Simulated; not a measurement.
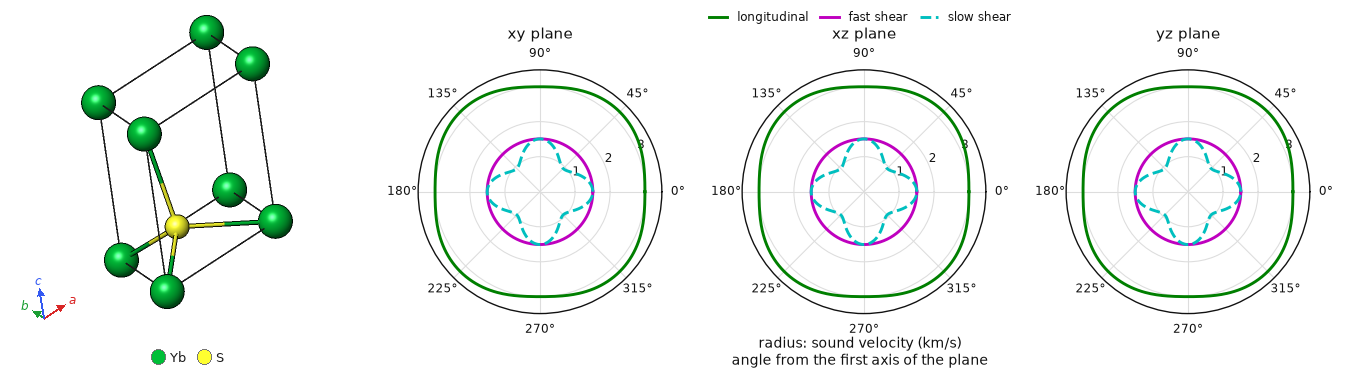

Plotted: sound velocities against the direction of travel in the xy, xz and yz planes, from the elastic constants and the density for YbS, space group F-43m (No. 216) (cell built by us, not taken from a database). The cell is drawn beside the plot.

Starting cell:
```
CELL_PARAMETERS angstrom
0.00000 3.09975 3.09975
3.09975 0.00000 3.09975
3.09975 3.09975 0.00000
ATOMIC_POSITIONS crystal
Yb 0.00000 0.00000 0.00000
S 0.25000 0.25000 0.25000
```

Computed with an electronic-structure code: plane-wave density functional theory, PAW datasets, Gaussian smearing 0.05 eV: elastic constants from the stress of strained cells with relaxed atoms, Voigt order in the Cartesian frame of the cell vectors, engineering shear strains. Level: r2SCAN, no spin polarisation.

PAW set soft_2; wave cutoff 500 eV; k mesh 10×10×10.

Question: How fast does sound travel along the Cartesian axes?

Answer: Along x the longitudinal wave runs at 3.00 km/s and the transverse ones at 1.51 and 1.51 km/s, the same along y and z; along x + y they run at 3.22, 1.51 and 0.94 km/s (density 5.72 g/cm³).

The computed values:

Stiffness matrix C (GPa), Voigt order:
```
      xx    yy    zz    yz    xz    xy
xx  51.3  41.3  41.3   0.0   0.0   0.0
yy  41.3  51.3  41.3   0.0   0.0   0.0
zz  41.3  41.3  51.3   0.0   0.0   0.0
yz   0.0   0.0   0.0  13.0   0.0   0.0
xz   0.0   0.0   0.0   0.0  13.0   0.0
xy   0.0   0.0   0.0   0.0   0.0  13.0
```

The r2SCAN elastic-constant run behind this (2 atoms in its input) needed 3.9 min of wall time on 2 threads of Arm Neoverse V1, with a peak memory of 0.75 GiB. The command was `dft run input.yaml --threads 2 --pin off --max-ram 2662MiB --backend cpu --events-out ev --progress --plain --runs-dir out`. The host was shared, so the time is rough. The program was a development build.
